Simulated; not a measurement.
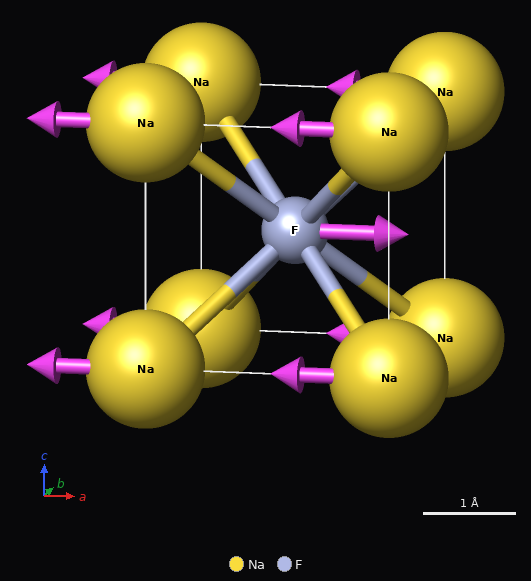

The lowest optical mode of solid NaF (a generated structure) at a fixed volume, space group Pm-3m (No. 221), at the zone centre. Displacements are drawn as pink arrows; their common scale and sign are arbitrary. A ball-and-stick model of the cell of the calculation, seen slightly off an axis.

These are results of DFT r2SCAN+D3(BJ), scalar-relativistic, plane waves, PAW, not measurements. (plane-wave cutoff 500 eV; k-point mesh 8 × 8 × 8; occupations fixed; no spin polarisation)

Frequencies are those without the non-analytic (LO–TO) term.

Q: Is this crystal at a minimum with respect to the drawn distortion?

A: Yes: this softest mode has a real frequency, and so have all others here. That speaks for this wave vector alone: the rest of the zone wasn't checked in this run. This is the T₁u mode (triply degenerate; one member of the set is drawn) at 239 cm⁻¹, the only optical level, infrared-active by symmetry. The F sublattice moves against the Na sublattice, along a; the kinetic energy is shared as F 55 %, Na 45 %. Its infrared intensity is 7 (D/Å)²/amu for the set. The value is the transverse one; the longitudinal partner lies at 431 cm⁻¹.

Cost: the r2SCAN+D3(BJ) phonon run behind this took 2 min of wall time on one thread of Intel Xeon at 2.5 GHz (Skylake/Cascade Lake), with a peak memory of 1.9 GiB. Launch command: `dft run input.yaml --threads 1 --pin off --max-ram 2560MiB --backend cpu --events-out ev --progress --plain --runs-dir out`. The host was shared, so the time is rough. The program was a development build.
